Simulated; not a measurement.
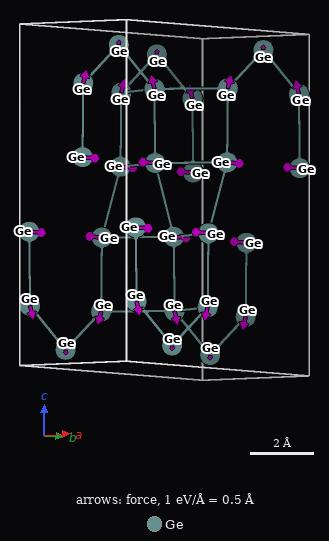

Starting geometry of solid Ge (a generated structure, set up in Cmme) (coarse preliminary run) with the computed forces as purple arrows. The picture is a ball-and-stick view of the conventional cell (2 times the calculation's cell), seen from a free direction. Lengths and directions refer to the drawn axes.

Computed with DFT PBE, scalar-relativistic, plane waves, PAW. Set-up: plane-wave cutoff 420 eV; k-point mesh 4 × 4 × 2; occupations gaussian; smearing width 0.1 eV; no spin polarisation; cell and atoms relaxed; force threshold 0.04 eV/Å; at most 70 steps.

### What follows when this structure is relaxed?

It isn't relaxed: the largest force vector, on Ge atoms, is 1.98 eV/Å. The final displacements follow the starting forces only in part (cosine between the two patterns 0.48). The largest moves relative to the cell, 0.56 Å, are those of Ge atoms. The drawn cell changes as follows: a 4.208 → 4.111 Å (−2.3 %), b 10.154 → 9.614 Å (−5.3 %), c 11.016 → 12.379 Å (+12.4 %); the volume changes by +4.0 %. Among the contacts that change: Ge–Ge 2.344 → 2.836 Å, Ge–Ge 2.552 → 2.854 Å, Ge–Ge 2.390 → 2.640 Å, Ge–Ge 2.380 → 2.509 Å. Among the angles between lasting bonds that change: Ge–Ge–Ge 127.7° → 92.9°, Ge–Ge–Ge 112.2° → 85.5°, Ge–Ge–Ge 123.7° → 111.4°. The space group stays Cmme (No. 67). Over 9 accepted moves (13 points after the start) the energy falls by 341 meV per atom. The largest force component goes from 2 to 0.025 eV/Å. Pressure: 13.10 GPa at the start and 0.01 GPa at the end. The line search rejected the trial steps at points 6, 11 of the run, counted from 0. At 2 points the geometry stayed and the basis and grid were re-selected for the new cell (energy shift of 1.5 meV per atom at most each time). The run took 4.4 min on 1 thread of Arm Neoverse V1, with other jobs on the host, peak memory 0.58 GiB.
